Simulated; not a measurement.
## LuRh₂Si₂: a changed input and its effect

System: LuRh₂Si₂ (5 atoms in the cell).
Method of run A: DFT with r2SCAN, PAW plane waves, no spin polarisation.

The structure is a generated one, with these elements put on the sites of a known structure type; it need not be a known phase. Text and figures count atoms from 1; the logs count them from 0 in places.

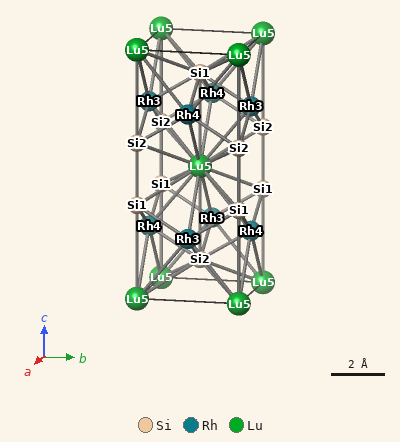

Fig. 1: The structure (ball-and-stick view of the cell 2 times as large as that of the calculation, set on its symmetry axes, seen slightly off an axis; atoms are numbered from 1 in the order of the input).

### Input file, run A
```yaml
crystal:
  lattice:
    - [0.0, 4.02242614, 0.0]
    - [4.02242614, 0.0, 0.0]
    - [2.01121357, 2.01121357, -4.89026106]
  atoms:
    - { symbol: Si, position: [0.375, 0.375, 0.25] }
    - { symbol: Si, position: [0.625, 0.625, 0.75] }
    - { symbol: Rh, position: [0.75, 0.25, 0.5] }
    - { symbol: Rh, position: [0.25, 0.75, 0.5] }
    - { symbol: Lu, position: [0.0, 0.0, 0.0] }
  symmetry: { tolerance: 0.0003 }
kpoints:
  mp_grid: { grid: [5, 5, 5], shift: [0, 0, 0] }
magnetization:
  spin_polarized: false
scf:
  occupations: { method: fermi_dirac }
hamiltonian:
  pseudopotentials: { kind: paw }
  xc: r2scan
basis:
  ecutwfc: 500
output:
  forces: true
  stress: true
  eigenvalues: true
  write_density: true
  write_potential: true
  elf: true
  volumetric_format: npy
```

Launched with:
```bash
dft run input.yaml --threads 1 --pin off --max-ram 2560MiB --backend cpu --events-out ev --progress --plain --runs-dir out
```

Hardware: 1 thread of AMD EPYC (Zen 3), 64 GiB of memory available, shared host.

### Output, shortened to warnings, some set-up lines, iterations and results (run A)
```
Warning: crystal.lattice misses the space group found at crystal.symmetry.tolerance 3.0e-4 in a digit that the deck types, which is why this is a warning: making the lattice exact moves one of its numbers by a whole unit of that number's last typed decimal, or more. The operation that it misses by the most changes a squared length by the fraction 2.89e-7. The run uses the lattice that is a …
Basis set: ecut = 500 eV, 2049 PW (Γ), exchange–correlation on 120×120×180 points (64 copies of the dense FFT grid, shifted against one another)
Symmetry: 16 space group operations
k-points: 18 of 125
Initial density: superposition of atomic densities (neutral atoms: chi_scale 0, normalization atom), corrected by the library's trained network
[...]
SCF iter   1: F=—  HF=-28858.130579 eV  |F-HF|=—  |Δ(HF+E_count)|=         —  Δρ=9.95e-3  dr2=7.98e-2  dr2_τ=7.01e-2  ethr=1.77e-3  ⟨swp⟩=6.6  Hψ=3305  notcnv=0
SCF iter   2: F=—  HF=-28858.153547 eV  |F-HF|=—  |Δ(HF+E_count)|=   2.30e-2  Δρ=6.43e-3  dr2=2.52e-2  dr2_τ=4.43e-3  ethr=1.19e-4  ⟨swp⟩=3.0  Hψ=2128  notcnv=0  defer=15
SCF iter   3: F=—  HF=-28858.143285 eV  |F-HF|=—  |Δ(HF+E_count)|=   1.03e-2  Δρ=4.24e-3  dr2=1.09e-2  dr2_τ=7.01e-4  ethr=3.76e-5  ⟨swp⟩=2.2  Hψ=1335  notcnv=0  defer=15
SCF iter   4: F=—  HF=-28858.142553 eV  |F-HF|=—  |Δ(HF+E_count)|=   7.32e-4  Δρ=1.33e-3  dr2=2.65e-3  dr2_τ=1.66e-4  ethr=1.63e-5  ⟨swp⟩=2.6  Hψ=1469  notcnv=0  defer=15
SCF iter   5: F=—  HF=-28858.142342 eV  |F-HF|=—  |Δ(HF+E_count)|=   2.11e-4  Δρ=5.15e-4  dr2=2.26e-4  dr2_τ=9.74e-6  ethr=3.95e-6  ⟨swp⟩=2.3  Hψ=975  notcnv=0  defer=15
SCF iter   6: F=—  HF=-28858.142386 eV  |F-HF|=—  |Δ(HF+E_count)|=   4.41e-5  Δρ=1.54e-4  dr2=3.26e-5  dr2_τ=6.19e-7  ethr=3.38e-7  ⟨swp⟩=2.0  Hψ=1304  notcnv=0  defer=15
SCF iter   7: F=—  HF=-28858.142392 eV  |F-HF|=—  |Δ(HF+E_count)|=   5.46e-6  Δρ=5.06e-5  dr2=3.06e-6  dr2_τ=1.69e-7  ethr=4.86e-8  ⟨swp⟩=2.0  Hψ=1325  notcnv=0  defer=15
SCF iter   8: F=—  HF=-28858.142392 eV  |F-HF|=—  |Δ(HF+E_count)|=   1.14e-7  Δρ=1.37e-5  dr2=1.41e-7  dr2_τ=7.17e-9  ethr=4.57e-9  ⟨swp⟩=2.0  Hψ=1287  notcnv=0  defer=15
SCF iter   9: F=-28858.142392 eV  HF=-28858.142392 eV  |F-HF|=3.29e-8  |Δ(HF+E_count)|=   8.50e-8  Δρ=7.11e-6  dr2=6.18e-8  dr2_τ=2.49e-9  ethr=1.49e-10  ⟨swp⟩=15.2  Hψ=6903  …
SCF 1 converged in 9 iterations: F = -28858.142392 eV  dr2 = 6.18e-8
  Residual-converged pass: ⟨swp⟩=1.0  Hψ=810  notcnv=0  max |occ|·‖R‖ = 7.0e-9 eV (tolerance 1.0e-8 eV)  dr2=6.18e-8  dr2_τ=2.49e-9  dr2_onsite=1.51e-8  max |Δocc| = 8.2e-12
SCF converged after 9 iterations
Free energy (F): -28858.142392 eV
Harris-Foulkes:  -28858.142392 eV  (|F-HF|=3.29e-8)
Internal energy: -28858.081039 eV  (E = F + TS)
E sigma→0 (E₀):  -28858.111715 eV
Entropy (-TS):   -0.061353 eV (-12.271 meV/atom)
Fermi energy:    16.808407 eV
--- Per-component energies (eV) ---
  E_band       = -264.523129
  E_kinetic    = 1658.944636
  E_local      = -11020.536966  (includes V_loc(G=0)·N_el)
  E_nonlocal   = 1326.129573
  E_hartree    = 4464.372644
  E_xc         = -757.638776
  E_vxc        = -1030.901866  (∫ρ·V_xc dr)
  E_paw        = -15630.506714  (= ΣΔE_a)
  E_vpaw       = -190.734905  (= ΣTr[D̂ρ^β])
  E_aug_tail   = 0.001261  (compensation charges beyond the density's cutoff)
  E_vtau       = 63.817590  (kinetic-family band-sum trace: ∫τ·v_τ [+ j·A + Jᵃ·Aᵃ] dr)
  E_ewald      = -8898.631434
  E_core_change = -0.215262  (= ΣΔE_core)
  E_smearing   = -0.061353  (= −TS)
  E_closure    = 0.000000  (closes the sum)
  Σ components = -28858.142392   (vs F -28858.142392, Δ=0.00e0)
--- Forces (eV/Å), atoms counted from 1 ---
  atom   1  Si    -0.00000004    -0.00000004     0.86630421
  atom   2  Si     0.00000004     0.00000004    -0.86630421
  atom   3  Rh     0.00000000     0.00000000    -0.00000000
  atom   4  Rh    -0.00000000    -0.00000000     0.00000000
  atom   5  Lu     0.00000000     0.00000000     0.00000000
  max |Σ_I F_I| component: 1.30e-18 eV/Å
--- Stress (GPa, compression-positive) ---
        0.966250       0.000000      -0.000000
        0.000000       0.966250      -0.000000
       -0.000000      -0.000000       2.303384
  P = ⅓ Tr σ = 1.4120 GPa (14.120 kbar)
```

For run B the input was changed thus:
```diff
+  n_extra_bands: 4
+  hubbard: { sites: [{ species: Rh, l: d, u_eff: 3.0 }], double_counting: fll }
```

What does this change do to the results?

The total energies belong to different models, so their difference says nothing on which is more stable or more accurate. The pressure goes from 1.41 to 0.99 GPa. The largest force goes from 0.866 to 0.694 eV/Å. The SCF takes 13 iterations against 9. On the same kind of shared host run B took about 1.4 times as long. The two runs start from different initial densities, which also moves the count.

### Output, shortened to warnings, some set-up lines, iterations and results (run B)
```
Warning: crystal.lattice misses the space group found at crystal.symmetry.tolerance 3.0e-4 in a digit that the deck types, which is why this is a warning: making the lattice exact moves one of its numbers by a whole unit of that number's last typed decimal, or more. The operation that it misses by the most changes a squared length by the fraction 2.89e-7. The run uses the lattice that is a …
Basis set: ecut = 500 eV, 2049 PW (Γ), exchange–correlation on 120×120×180 points (64 copies of the dense FFT grid, shifted against one another)
Symmetry: 16 space group operations
k-points: 18 of 125
Initial density: superposition of atomic densities (chi_scale 0.1, normalization cell, long waves kept (reshape's long-wave potential 0.00 eV rms))
[...]
SCF iter   1: F=—  HF=-28861.812675 eV  |F-HF|=—  |Δ(HF+E_count)|=         —  Δρ=1.96e-1  dr2=5.42e1  dr2_τ=1.69e0  ethr=3.10e-3  ⟨swp⟩=6.2  Hψ=2816  notcnv=0
SCF iter   2: F=—  HF=-28853.914270 eV  |F-HF|=—  |Δ(HF+E_count)|=    7.90e0  Δρ=3.52e-2  dr2=7.15e-1  dr2_τ=1.25e0  ethr=3.10e-3  ⟨swp⟩=5.2  Hψ=2024  notcnv=0
SCF iter   3: F=—  HF=-28854.172391 eV  |F-HF|=—  |Δ(HF+E_count)|=   2.58e-1  Δρ=2.71e-2  dr2=5.39e-1  dr2_τ=2.21e-2  ethr=1.07e-3  ⟨swp⟩=3.4  Hψ=1824  notcnv=0
SCF iter   4: F=—  HF=-28854.236204 eV  |F-HF|=—  |Δ(HF+E_count)|=   6.38e-2  Δρ=1.39e-2  dr2=1.38e-1  dr2_τ=1.34e-2  ethr=8.05e-4  ⟨swp⟩=3.9  Hψ=1572  notcnv=0
SCF iter   5: F=—  HF=-28854.275200 eV  |F-HF|=—  |Δ(HF+E_count)|=   3.90e-2  Δρ=4.01e-3  dr2=1.49e-2  dr2_τ=4.82e-4  ethr=2.06e-4  ⟨swp⟩=2.4  Hψ=1490  notcnv=0
SCF iter   6: F=—  HF=-28854.276897 eV  |F-HF|=—  |Δ(HF+E_count)|=   1.70e-3  Δρ=1.57e-3  dr2=2.52e-3  dr2_τ=1.31e-4  ethr=2.22e-5  ⟨swp⟩=2.1  Hψ=1271  notcnv=0
SCF iter   7: F=—  HF=-28854.276694 eV  |F-HF|=—  |Δ(HF+E_count)|=   2.03e-4  Δρ=4.76e-4  dr2=3.04e-4  dr2_τ=1.78e-5  ethr=3.76e-6  ⟨swp⟩=2.2  Hψ=1433  notcnv=0
SCF iter   8: F=—  HF=-28854.276751 eV  |F-HF|=—  |Δ(HF+E_count)|=   5.63e-5  Δρ=2.54e-4  dr2=1.13e-4  dr2_τ=7.19e-6  ethr=4.54e-7  ⟨swp⟩=2.1  Hψ=1284  notcnv=0
SCF iter   9: F=—  HF=-28854.276758 eV  |F-HF|=—  |Δ(HF+E_count)|=   7.17e-6  Δρ=8.79e-5  dr2=8.48e-6  dr2_τ=3.37e-7  ethr=1.68e-7  ⟨swp⟩=2.0  Hψ=1142  notcnv=0
SCF iter  10: F=—  HF=-28854.276752 eV  |F-HF|=—  |Δ(HF+E_count)|=   5.91e-6  Δρ=4.68e-5  dr2=1.69e-6  dr2_τ=1.09e-7  ethr=1.27e-8  ⟨swp⟩=2.0  Hψ=1270  notcnv=0
SCF iter  11: F=—  HF=-28854.276752 eV  |F-HF|=—  |Δ(HF+E_count)|=   2.29e-7  Δρ=2.72e-5  dr2=7.96e-7  dr2_τ=6.37e-8  ethr=2.52e-9  ⟨swp⟩=2.0  Hψ=1252  notcnv=0
SCF iter  12: F=—  HF=-28854.276752 eV  |F-HF|=—  |Δ(HF+E_count)|=   5.37e-9  Δρ=9.43e-6  dr2=1.10e-7  dr2_τ=1.50e-9  ethr=1.19e-9  ⟨swp⟩=2.0  Hψ=1040  notcnv=0
SCF iter  13: F=-28854.276752 eV  HF=-28854.276752 eV  |F-HF|=1.14e-8  |Δ(HF+E_count)|=   2.25e-8  Δρ=2.97e-6  dr2=1.09e-8  dr2_τ=1.78e-10  ethr=1.49e-10  ⟨swp⟩=12.7  Hψ=6389 …
SCF 1 converged in 13 iterations: F = -28854.276752 eV  dr2 = 1.09e-8
SCF converged after 13 iterations
Free energy (F): -28854.276752 eV
Harris-Foulkes:  -28854.276752 eV  (|F-HF|=1.14e-8)
Internal energy: -28854.216163 eV  (E = F + TS)
E sigma→0 (E₀):  -28854.246458 eV
Entropy (-TS):   -0.060589 eV (-12.118 meV/atom)
Fermi energy:    16.589263 eV
--- Per-component energies (eV) ---
  E_band       = -270.168058
  E_kinetic    = 1662.462962
  E_local      = -11038.464151  (includes V_loc(G=0)·N_el)
  E_nonlocal   = 1329.257814
  E_hartree    = 4477.713320
  E_xc         = -757.792110
  E_vxc        = -1031.365986  (∫ρ·V_xc dr)
  E_hubbard    = 3.742529  (on-site DFT+U / exact-exchange correction)
  E_vhub       = -18.031971  (the Hubbard potential's part of the band-sum identity)
  E_paw        = -15632.291098  (= ΣΔE_a)
  E_vpaw       = -193.451263  (= ΣTr[D̂ρ^β])
  E_aug_tail   = 0.001268  (compensation charges beyond the density's cutoff)
  E_vtau       = 63.989178  (kinetic-family band-sum trace: ∫τ·v_τ [+ j·A + Jᵃ·Aᵃ] dr)
  E_ewald      = -8898.631434
  E_core_change = -0.215262  (= ΣΔE_core)
  E_smearing   = -0.060589  (= −TS)
  E_closure    = -0.000000  (closes the sum)
  Σ components = -28854.276752   (vs F -28854.276752, Δ=0.00e0)
--- Forces (eV/Å), atoms counted from 1 ---
  atom   1  Si    -0.00000004    -0.00000004     0.69371439
  atom   2  Si     0.00000004     0.00000004    -0.69371439
  atom   3  Rh     0.00000000     0.00000000    -0.00000000
  atom   4  Rh    -0.00000000    -0.00000000     0.00000000
  atom   5  Lu    -0.00000000    -0.00000000     0.00000000
  max |Σ_I F_I| component: 1.11e-16 eV/Å
--- Stress (GPa, compression-positive) ---
        0.829904       0.000000      -0.000000
        0.000000       0.829904      -0.000000
       -0.000000      -0.000000       1.313354
  P = ⅓ Tr σ = 0.9911 GPa (9.911 kbar)
Occupation matrices written to [file]
```

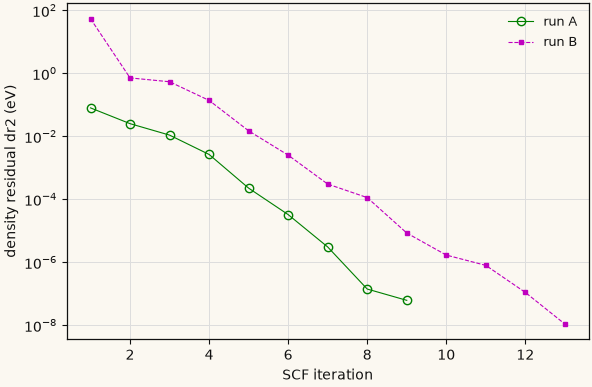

Fig. 2: Convergence of the two runs: density residual dr2 against the SCF iteration. Run A takes 9 iterations in all, and run B takes 13.

### The two runs side by side

| quantity | run A | run B |
| --- | --- | --- |
| outcome | converged | converged |
| free energy per atom (eV) | −5771.6285 | −5770.8554 |
| energy per atom, smearing taken to zero (eV) | −5771.6223 | −5770.8493 |
| pressure (GPa) | 1.41 | 0.99 |
| largest force (eV/Å) | 0.866 | 0.694 |
| SCF iterations | 9 | 13 |
| irreducible k-points | 18 | 18 |
| plane waves at Γ | 2049 | 2049 |
| wall time (shared host) | 10 s | 15 s |

For both runs: Warnings: the structure was made exactly symmetric.
